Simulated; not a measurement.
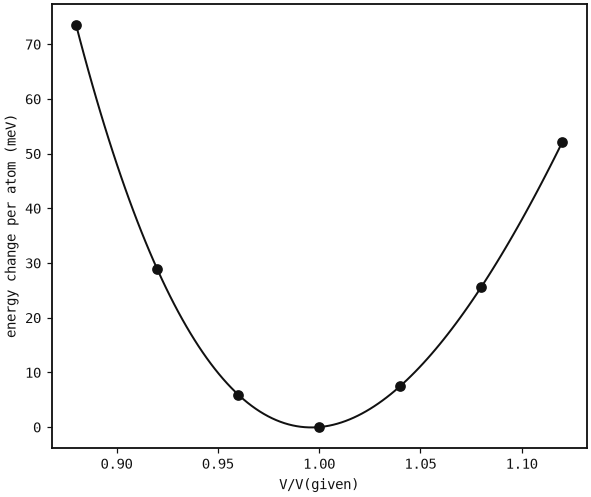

Plotted: energy change per atom against V/V(given).

Computed with an electronic-structure code: plane-wave DFT, scalar-relativistic PAW made under PBE with cores redone for the functional, no dispersion; the given relaxed cell is scaled uniformly, energy at zero smearing counts from the unscaled cell, pressure at the given Fermi-Dirac smearing is positive in compression. Level: BLYP, no spin polarisation.

For which of these solids was it computed?
A. Ni, Fd-3m (No. 227), 17.4 Å³/atom
B. Ca, Pm-3m (No. 221), 45.5 Å³/atom
C. Fe, Pm-3m (No. 221), 12.2 Å³/atom

A, Ni: energy change per atom from 0.00 meV to 73.60 meV, V0 17.37 Å³/atom, B0 78.3 GPa. The others give: Fe, energy change per atom from 0 meV to 118 meV, V0 12.14 Å³/atom, B0 186 GPa; Ca, energy change per atom from −0.04 meV to 18.44 meV, V0 44.62 Å³/atom, B0 8.26 GPa.

For Fe, limits of the calculation: held non-magnetic: a magnetic state may lie lower.

For Ni, limits of the calculation: held non-magnetic: a magnetic state may lie lower.

Timing: 21 timed runs behind this (BLYP equation of state) needed 0.36 to 4.9 s of wall time each (median 0.61 s), on 2 threads of various AMD EPYC and Intel Xeon processors. The hosts were shared, so the times are rough. The program was a development build.
